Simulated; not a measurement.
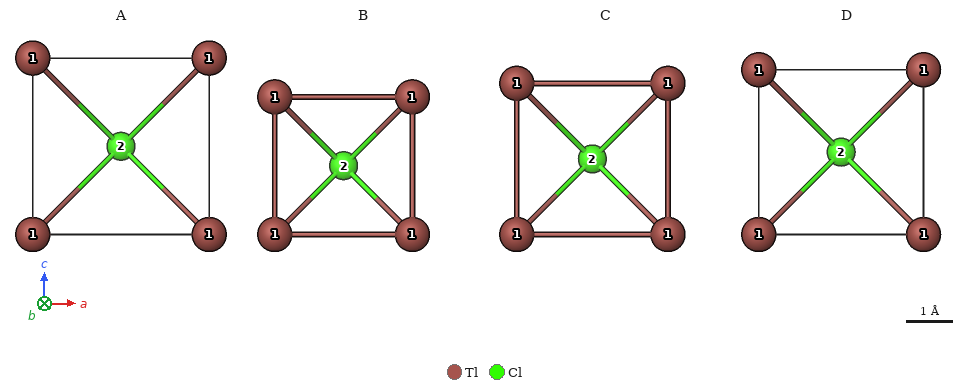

4 geometries from one relaxation of crystalline TlCl (built on the CsCl type), in shuffled order. The picture is a ball-and-stick view of the cell of the calculation, seen along the b axis.

Method: DFT, PBE, plane waves, PAW. Settings: plane-wave cutoff 420 eV; k-point mesh 8 × 8 × 8; occupations fermi dirac; smearing width 0.02 eV; no spin polarisation; cell and atoms relaxed; force threshold 0.005 eV/Å.

Question: Put them in the order of the run, from the start to the converged end.

Answer: B, C, D, A. They are steps 0, 2, 4, 12, at +2482 meV per atom, +722 meV per atom, +155 meV per atom relative to the last. The energy falls by 2482 meV per atom in 10 accepted moves (12 points after the start). All forces vanish by symmetry, so only the cell relaxes. Pressure: 103.85 GPa at the start and 0.00 GPa at the end. At 2 points the geometry stayed and the basis and grid were re-selected for the new cell (energy shift of 83.0 meV per atom at most each time). The atoms keep their places relative to the cell (all moves are under 0.005 Å). Cell: a = b = c 3.042 → 3.900 Å (+28.2 %). Volume +110.7 %. Among the contacts that change: Tl1–Tl1 3.042 → 3.900 Å, Tl1–Cl2 2.634 → 3.377 Å. The space group stays Pm-3m (No. 221).

Run time: the PBE relaxation behind this (2 atoms in its input) took 6.6 s of wall time on 2 threads of Intel Xeon Platinum 8488C (Sapphire Rapids). Launch command: `dft run input.yaml --threads 2 --pin off --max-ram 2211MiB --backend cpu --events-out ev --progress --plain --runs-dir out`. The host was shared with other jobs. The program was a development build.
